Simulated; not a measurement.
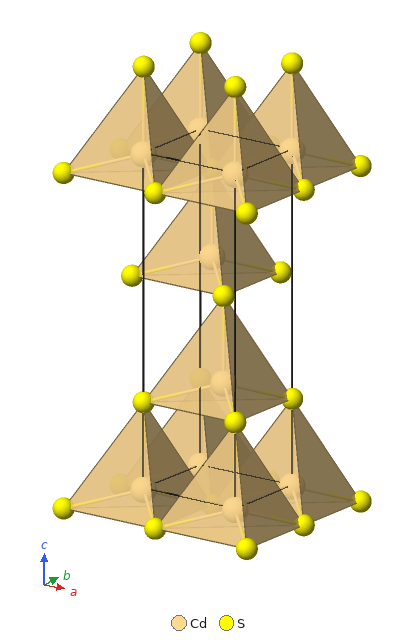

The structure above is drawn in polyhedral style and viewed slightly off an axis. The conventional unit cell is outlined; an atom on or near a face, edge or corner is repeated at each equivalent position. Some atoms of the next cells are drawn as well.

CdS, space group R3m (No. 160), a = 4.323 Å, b = 4.323 Å, c = 9.823 Å, α = 90.00°, β = 90.00°, γ = 120.00°. It goes back to a structure type filled with these elements by a generator (whether the compound takes this form wasn't checked). The cell was then strained or its atoms displaced on purpose. A calculation with the program used it as input.

This one geometry was computed with an electronic-structure code (DFT, plane waves, PAW) at three levels of theory: r2SCAN, HSE06 and PBE. It was relaxed with r2SCAN and then strained.

Q: How does the band gap change with the level of theory?

A: PBE: a gap of 0.84 eV, direct; r2SCAN: a gap of 1.26 eV, direct; HSE06: a gap of 1.81 eV, direct.

Q: Collect the results in a table.

A:
| level | cutoff (eV) | k-mesh of the run's cell | gap (eV) | pressure (GPa) |
| --- | --- | --- | --- | --- |
| r2SCAN | 500 | 8×8×8 | 1.26 | -2.5 |
| HSE06 | 420 | 6×6×6 | 1.81 | -2.3 |
| PBE | 420 | 8×8×8 | 0.84 | -1.1 |

Gaps are taken on the k-mesh, the band path or extra points of each run.

Wall time of the runs with 2 atoms in the input: PBE single point, 3.5 s; r2SCAN single point, 9.1 s; HSE06 single point, 1.8 min. They ran on 2 threads of Intel Xeon Platinum 8259CL (Skylake/Cascade Lake). The times give a sense of scale, and aren't a controlled comparison. The hosts were shared, so the times are rough. The program was a development build.
